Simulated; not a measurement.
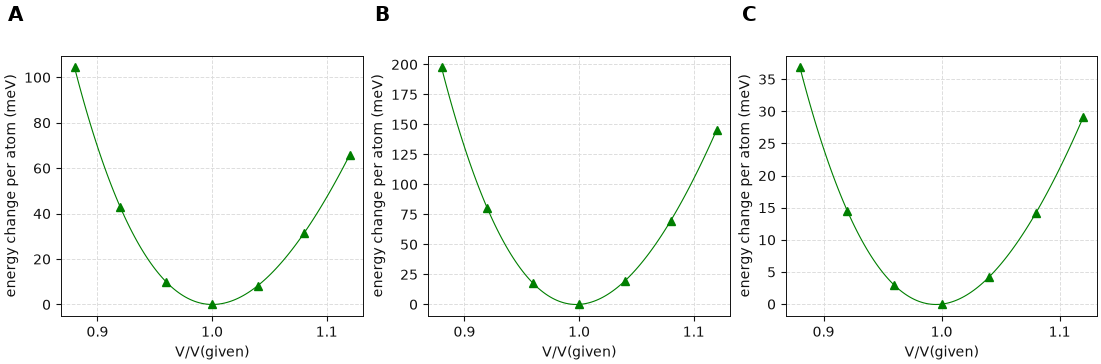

Each panel shows the energy change per atom against V/V(given) for one of these solids: Bi, R-3m (No. 166), 33.5 Å³/atom; Ta, Im-3m (No. 229), 17.2 Å³/atom; Yb, P6_3/mmc (No. 194), 29.4 Å³/atom.

Method: plane-wave DFT, scalar-relativistic PAW made under PBE with cores redone for the functional, no dispersion; the given relaxed cell is scaled uniformly, energy at zero smearing counts from the unscaled cell, pressure at the given Fermi-Dirac smearing is positive in compression. Level: LDA, no spin polarisation.

Question: Which panel belongs to which solid?

Answer: A is Bi (energy change per atom from 0 meV to 104 meV, V0 33.52 Å³/atom, B0 54.3 GPa); B is Ta (energy change per atom from 0 meV to 197 meV, V0 17.21 Å³/atom, B0 217 GPa); C is Yb (energy change per atom from 0.00 meV to 36.83 meV, V0 29.3 Å³/atom, B0 24.6 GPa).

For Bi, limits of the calculation: bonds stretch with the cell, so the curve is stiffer than the relaxed crystal.

Cost: 21 timed runs behind this needed 1.5 to 13 s of wall time each (median 7.7 s), on 2 to 4 threads (processor not recorded). The program was a development build.
